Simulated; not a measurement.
System: SiGe, space group Pna2_1, 8 atoms in the cell.

```yaml
crystal:
  lattice:
    - [6.81577, 0.00000, 0.00000]
    - [0.00000, 3.78513, 0.00000]
    - [0.00000, 0.00000, 6.29078]
  atoms:
    - { symbol: Si, position: [0.90926, 0.12763, 0.56604] }
    - { symbol: Si, position: [0.59074, 0.62763, 0.06604] }
    - { symbol: Si, position: [0.09074, 0.87237, 0.06604] }
    - { symbol: Si, position: [0.40926, 0.37237, 0.56604] }
    - { symbol: Ge, position: [0.40290, 0.12748, 0.93396] }
    - { symbol: Ge, position: [0.90290, 0.37252, 0.93396] }
    - { symbol: Ge, position: [0.59710, 0.87252, 0.43396] }
    - { symbol: Ge, position: [0.09710, 0.62748, 0.43396] }
```

DFT PBE, scalar-relativistic, plane waves, PAW, no spin polarisation, 6×10×6 k mesh, Gaussian smearing of 0.1 eV.

Predict the main features of the band structure and density of states. The path is Γ–X–S–Y–Γ–Z–U–R–T–Z|X–U|Y–T|S–R.

A metal: bands cross the Fermi level along this path. Bands cross the Fermi level on Γ–X, Y–Γ, Γ–Z, U–R, R–T and S–R, and not on X–S, S–Y, Z–U, T–Z, X–U and Y–T. At S the nearest levels lie 1.82 eV below and 0.71 eV above the Fermi level. The density of states at the Fermi level isn't well fixed here: it changes fast, and within 0.3 eV it runs from 0.31 to 1.2 per eV and cell.

The structure is an invented one, so it need not be a known or stable phase.

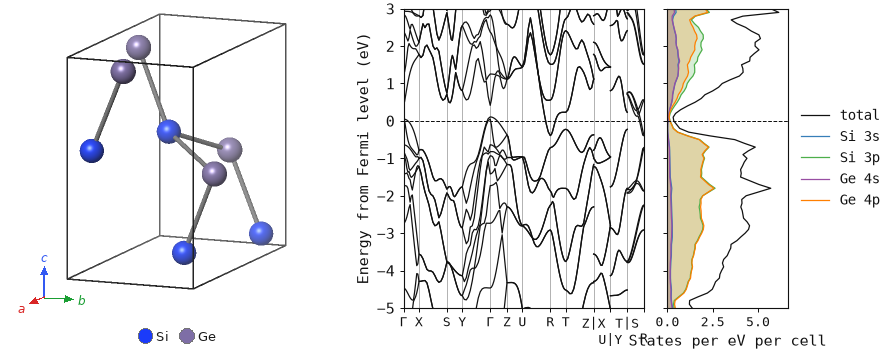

Band structure and density of states, beside the structure. Energies are counted from the Fermi level. The partial curves are projected on Löwdin-orthogonalised atomic shells.

Time and hardware: the PBE single point behind this (8 atoms in its input) needed 6.4 min (wall time) on one thread of Arm Neoverse V2, with a peak memory of 1.2 GiB. Launch command: `dft run input.yaml --threads 1 --pin off --max-ram 2560MiB --backend cpu --events-out ev --progress --plain --runs-dir out`. The host was shared with other jobs. The program was a development build.
